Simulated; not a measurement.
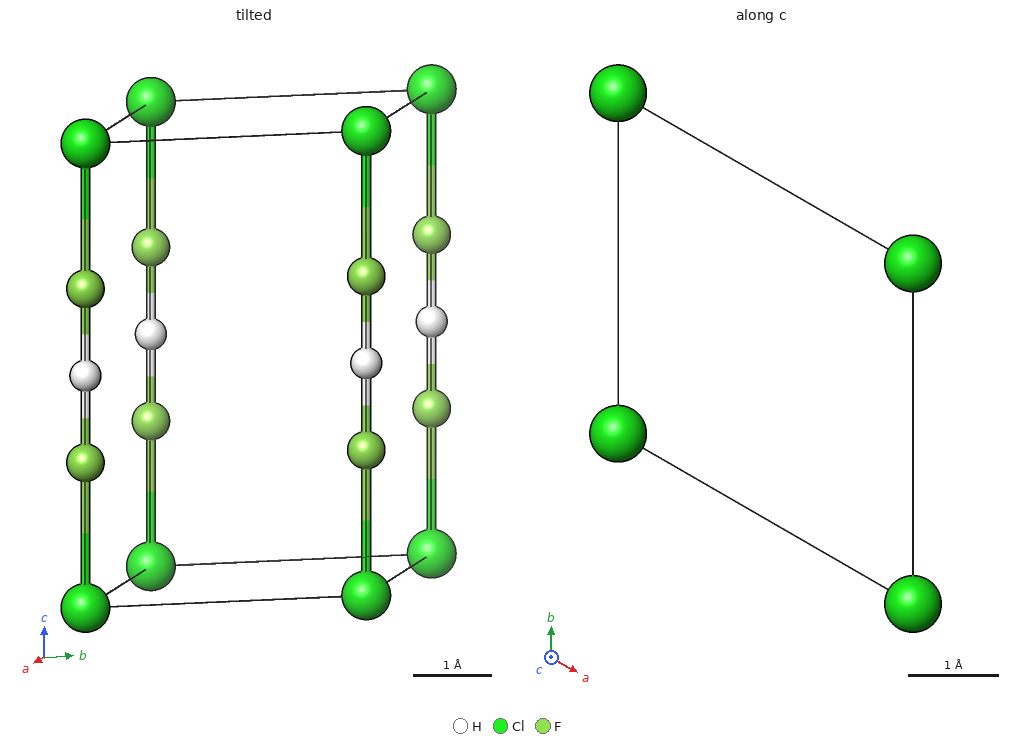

This ball-and-stick model is shown slightly off an axis and along the c axis. The wireframe shows the conventional unit cell. Cell: a = 3.79 Å, b = 3.79 Å, c = 6.05 Å, α = 90.00°, β = 90.00°, γ = 120.00°.

The initial geometry was a random cell made by a generator, so it need not be a real form of the compound. Earlier steps of the study may have refined or changed the cell and positions. It was run through an electronic-structure code as a DFT input.

Q: In words:

A: The material is HClF2. The symmetry is that of P6/mmm (No. 191), on a primitive hexagonal lattice. The cell holds 4 atoms (1 H, 1 Cl, 2 F), Z = 1. Counting atoms within bonding range gives coordination numbers of H 2, Cl 2 and F 2.

Level of theory and settings: DFT r2SCAN, scalar-relativistic, plane waves, PAW, E_cut = 500 eV, a 12×12×6 grid in reciprocal space, Gaussian smearing of 0.02 eV, no spin polarisation.

Q: How large a gap does the method give, if there is one?

A: A semiconductor at this level, with a gap of 1.63 eV, direct.

Q: What does a Bader analysis give?

A: H +0.76 e; Cl +0.46 e; F -0.61 e.

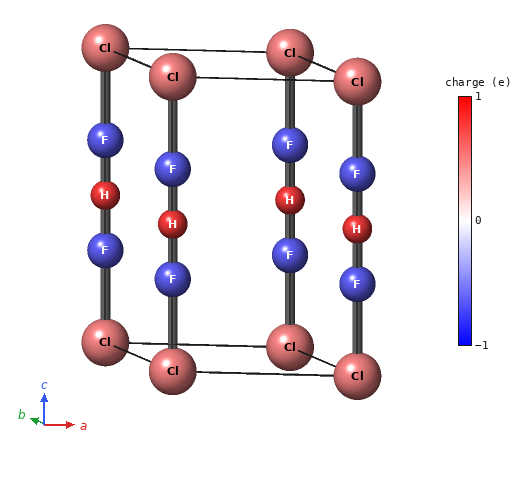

The atoms coloured by those charges. The run's cell of 4 atoms is drawn.

Q: Is the geometry at rest?

A: No. The largest force is 0.09 eV/Å, on F. The pressure is -0.8 GPa. The stress isn't hydrostatic: its largest component is 2.5 GPa in size.

Cost: the r2SCAN single point behind this (4 atoms in its input) took 51 s of wall time on one thread of Arm Neoverse V2, with a peak memory of 0.57 GiB. Command: `dft run input.yaml --threads 1 --pin off --max-ram 2560MiB --backend cpu --events-out ev --progress --plain --runs-dir out`. The host was shared, so the time is rough. The program was a development build.
